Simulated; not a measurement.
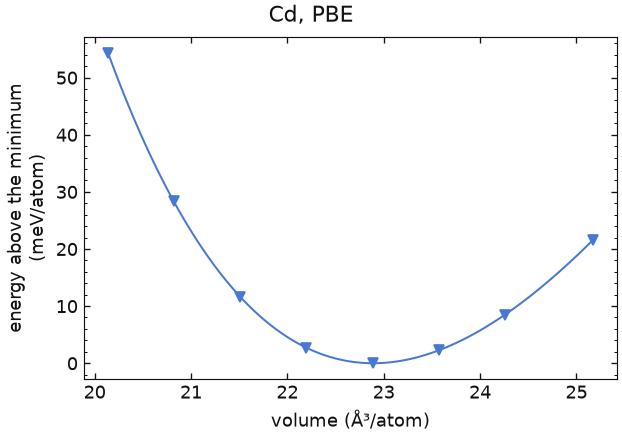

The picture above shows the energy above the minimum against volume for Cd, space group P6_3/mmc (No. 194).

Starting cell:
```xyz
2
Lattice="1.5094 -2.6143 0.0000 1.5094 2.6143 0.0000 0.0000 0.0000 5.7991" Properties=species:S:1:pos:R:3 pbc="T T T"
Cd    1.5094    0.8714    1.4498
Cd    1.5094   -0.8714    4.3494
```

Calculation: third-order Birch-Murnaghan fit to density functional energies at scaled volumes of the given relaxed cell, shape and atoms relaxed at each volume (as far as symmetry leaves them free); energies count from the fitted minimum; plane waves with PAW datasets, Γ-centred k mesh. Level: PBE, no spin polarisation.

- wave cutoff: 420 eV
- k mesh: 24×24×10
- occupations: Gaussian
- smearing width: 0.1 eV

From this curve and the settings, what does the calculation give for the pressure at the same points?

The pressure falls from 7.03 GPa at volume 20.137 Å³/atom to −2.60 GPa at 25.171 Å³/atom, and changes sign near 22.89 Å³/atom.

```json
{"volume (Å³/atom)": "20.137", "pressure (GPa)": "7.03"}
{"volume (Å³/atom)": "20.824", "pressure (GPa)": "4.98"}
{"volume (Å³/atom)": "21.510", "pressure (GPa)": "2.95"}
{"volume (Å³/atom)": "22.197", "pressure (GPa)": "1.32"}
{"volume (Å³/atom)": "22.883", "pressure (GPa)": "0.01"}
{"volume (Å³/atom)": "23.570", "pressure (GPa)": "-1.02"}
{"volume (Å³/atom)": "24.256", "pressure (GPa)": "-1.83"}
{"volume (Å³/atom)": "25.171", "pressure (GPa)": "-2.60"}
```

Caveats: structure snapped to symmetry.

Wall-clock times with 2 atoms in the input, where recorded: PBE fixed-volume relaxation (7 runs), 59 s to 2.9 min each; PBE cell relaxation, 3.8 min. They ran on one thread of Arm Neoverse V1. Launch command: `dft run input.yaml --threads 1 --pin off --max-ram 2560MiB --backend cpu --events-out ev --progress --plain --runs-dir out`. Each time covers all that its run computed. The hosts were shared, so the times are rough. The program was a development build.
